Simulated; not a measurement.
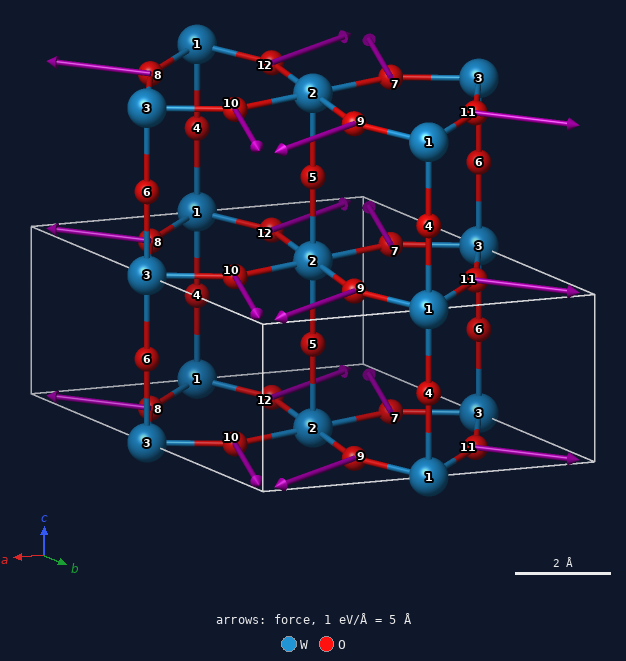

Starting geometry of solid WO₃ (a generated structure, set up in P6/mmm) with the computed forces as purple arrows. The picture is a ball-and-stick view of the cell of the calculation, repeated 1 × 1 × 2 with one cell outlined, seen from a free direction.

All numbers below come from an electronic-structure code, DFT, PBE, plane-wave PAW, default files, scalar-relativistic, frozen cores. Settings: plane-wave cutoff 420 eV; k-point mesh 5 × 5 × 8; occupations fermi dirac; smearing width 0.02 eV; no spin polarisation; potentials kind: paw, frozen_core: stored; atoms relaxed in a fixed cell; force threshold 0.02 eV/Å; at most 60 steps.

What follows when this structure is relaxed?

It isn't relaxed: the largest force vector, on O atoms, is 0.46 eV/Å. The atoms end up moving mostly along the starting forces (cosine between the two patterns 1.00). The largest moves, 0.032 Å, are those of O7, O8, O9, O10, O11 and O12. O8 goes along [1 −1 0]. W stays in place. The lattice vectors keep their values. Some distances before and after: W1–O11 1.863 → 1.871 Å. The space group stays P6/mmm (No. 191). Over 2 geometry steps the energy falls by 3.7 meV per atom. The largest force component goes from 0.46 to 0.0012 eV/Å.

The run behind this (12 atoms in its input) needed 10 s of wall time on 4 threads of Intel Xeon Platinum 8488C (Sapphire Rapids), with a peak memory of 0.7 GiB. Command: `dft run input.yaml --threads 4 --pin off --max-ram 8192MiB --backend cpu --events-out ev --progress --plain --runs-dir out`. The host was shared, so the time is rough. The program was a development build.
